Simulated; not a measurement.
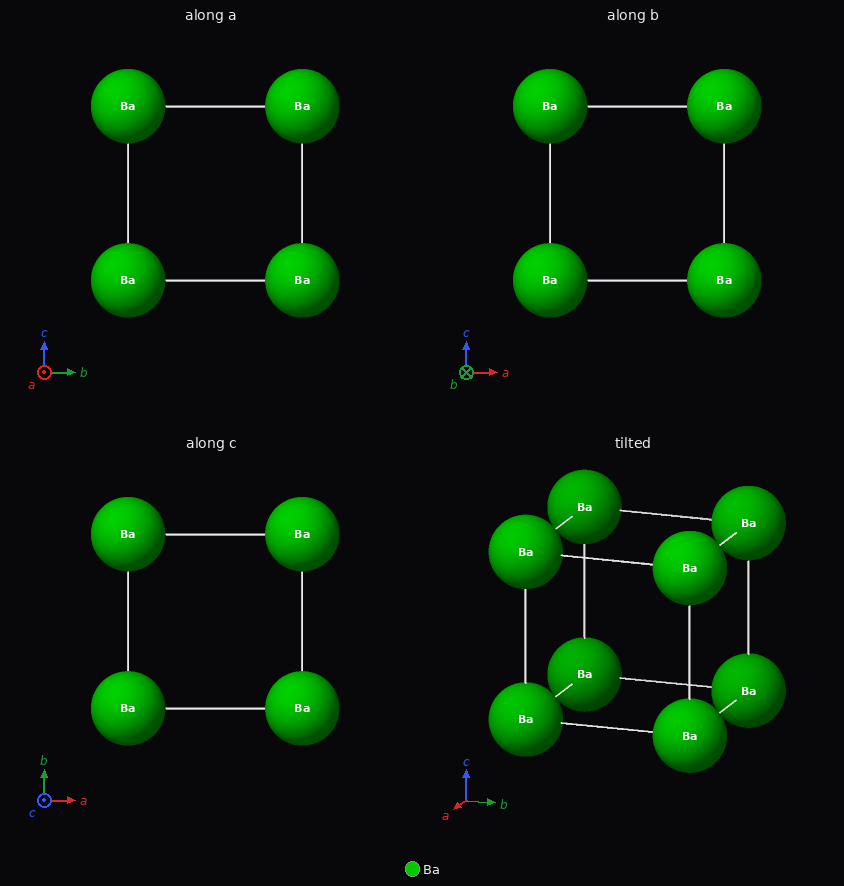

Figure: spheres-only view along the a axis, along the b axis, along the c axis and slightly off an axis. The edges of the conventional unit cell are marked.

Lattice parameters: a = 3.955 Å, b = 3.955 Å, c = 3.955 Å, α = 90.00°, β = 90.00°, γ = 90.00°.

From the views, write a table of Wyckoff sites.

Space group Pm-3m (No. 221).
```
atom  site       x       y       z
  Ba    1a  0.0000  0.0000  0.0000
```

Origin of the cell: a structure type filled with this element by a generator (whether the element takes this form wasn't checked). Earlier steps of the study may have refined or changed the cell and positions. A calculation with the program used it as input.

The PBEsol equation of state behind this needed 0.97 s (wall time) on 2 threads (processor not recorded). The program was a development build.
